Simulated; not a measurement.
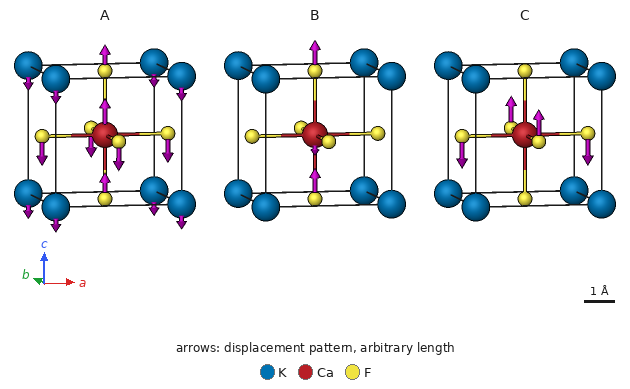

Modes of a crystal of KCaF3 (a generated structure) at a fixed volume, space group Pm-3m (No. 221), at the zone centre (one member of each degenerate set). The purple arrows give the relative displacements of the atoms. The picture is a ball-and-stick view of the cell of the calculation, seen slightly off an axis. Only the shorter bonds are drawn.

The calculation used DFT PBEsol, scalar-relativistic, plane waves, PAW.

Frequencies are those without the non-analytic (LO–TO) term.

**Give the symmetry species and the selection rules of each.**

A is T₁u, infrared-active by symmetry (173 cm⁻¹). B is T₁u, infrared-active by symmetry (462 cm⁻¹). C is T₂u, silent by symmetry (neither infrared- nor Raman-active) (37 cm⁻¹). The crystal has a centre of inversion, so no mode is both.

Cost: the PBEsol phonon run behind this took 3.5 min (wall time) on one thread of Intel Xeon at 2.5 GHz (Skylake/Cascade Lake), with a peak memory of 0.89 GiB. The host was shared, and the program was a development build.
